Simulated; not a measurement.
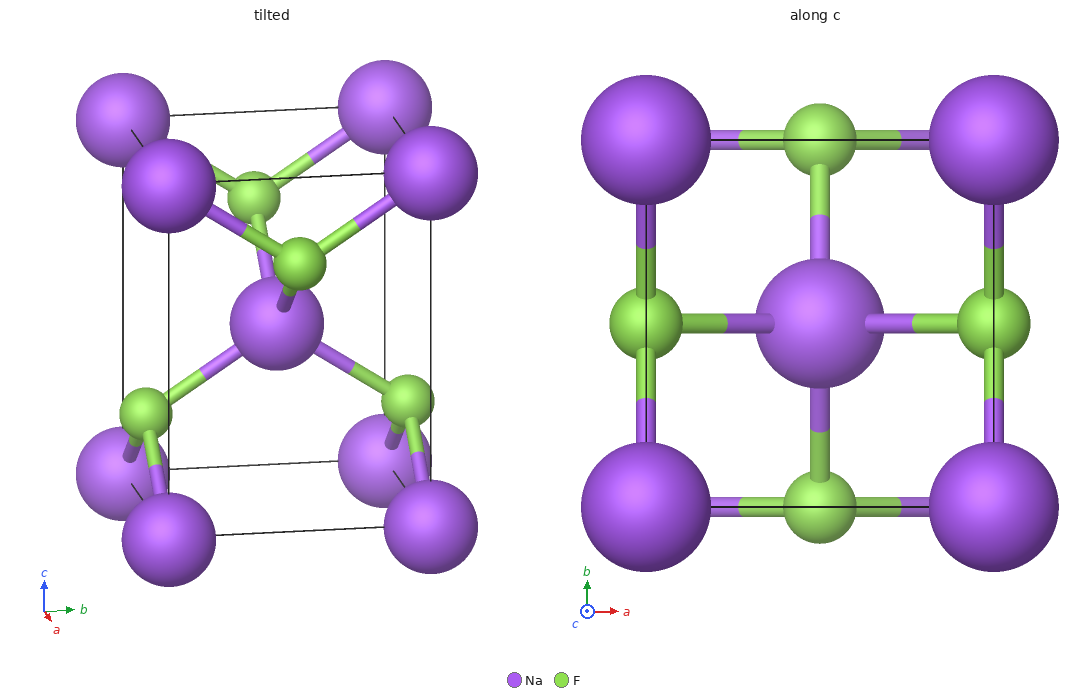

Structure drawing (ball-and-stick), viewed slightly off an axis and along the c axis. The lines enclose the conventional unit cell; boundary atoms appear with their images.

NaF, space group Imm2 (No. 44), a = 3.483 Å, b = 3.676 Å, c = 5.063 Å, α = 90.00°, β = 90.00°, γ = 90.00°. Provenance: a structure type filled with these elements by a generator (whether the compound takes this form wasn't checked). The cell was then strained or its atoms displaced on purpose. The program was used for an electronic-structure calculation on it.

This one geometry was computed with an electronic-structure code (DFT, plane waves, PAW) at three levels of theory: r2SCAN, PBE and HSE06. It was relaxed with r2SCAN and then strained.

Which level gives the highest pressure at this volume, and what does that say about its equilibrium volume?

Highest: PBE (1.9 GPa), which points to the largest equilibrium volume. Lowest, with the smallest volume: r2SCAN (0.0 GPa). Levels within 0.5 GPa of each other can't be told apart.

How does the band gap change with the level of theory?

PBE: a gap of 5.56 eV, direct; r2SCAN: a gap of 6.19 eV, direct; HSE06: a gap of 7.60 eV, direct.

Collect the results in a table.

| level | cutoff (eV) | k-mesh of the run's cell | gap (eV) | pressure (GPa) |
| --- | --- | --- | --- | --- |
| r2SCAN | 500 | 8×8×8 | 6.19 | 0.0 |
| PBE | 420 | 8×8×8 | 5.56 | 1.9 |
| HSE06 | 420 | 6×6×6 | 7.60 | 0.7 |

Gaps are taken on the k-mesh, the band path or extra points of each run.

Wall times with 2 atoms in the input: PBE single point, 1.3 s; r2SCAN single point, 3 s; HSE06 single point, 17 s. They ran on 4 threads (processor not recorded). This isn't a like-for-like benchmark. The program was a development build.
